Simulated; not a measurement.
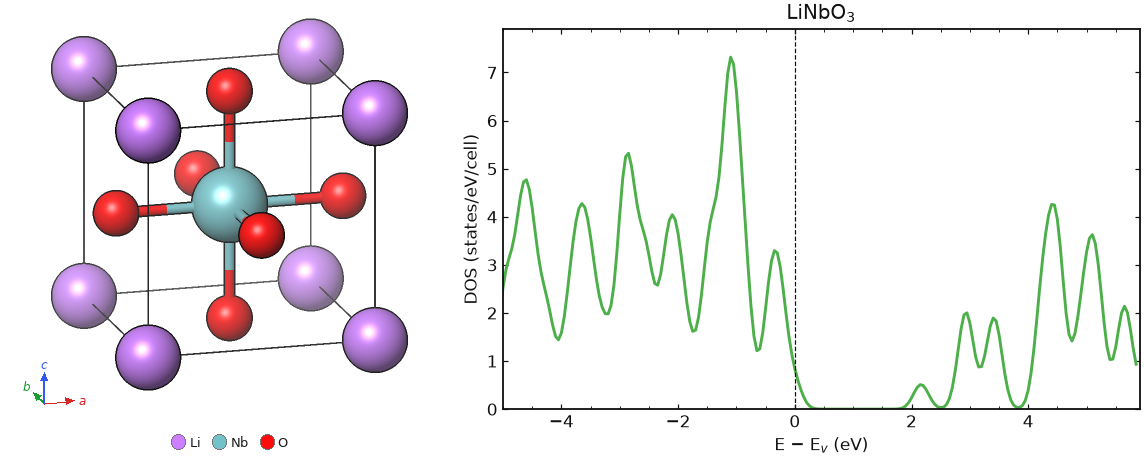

Density of states of LiNbO₃, space group Pm-3m (No. 221), 5 atoms in the cell, cubic perovskite type, beside the structure. Computed with an electronic-structure code: DFT, r2SCAN, plane waves, PAW, no spin polarisation, 6×6×6 k mesh, 500 eV cutoff. Energies are counted from the top of the valence band. The curve is built from the levels of the k mesh with Gaussians 0.3 eV wide, which also blur the band edges.

There is a gap; over the k points computed it is 2.13 eV (indirect; the smallest direct gap is 2.96 eV). Within the window shown, the tallest peak of the filled states lies 1.1 eV under the valence-band top, at about 7.3 states per eV and cell.

The r2SCAN single point behind this (5 atoms in its input) took 2.2 s of wall time on 2 threads of AMD EPYC 7R13 (Zen 3). The host was shared, and the program was a development build.
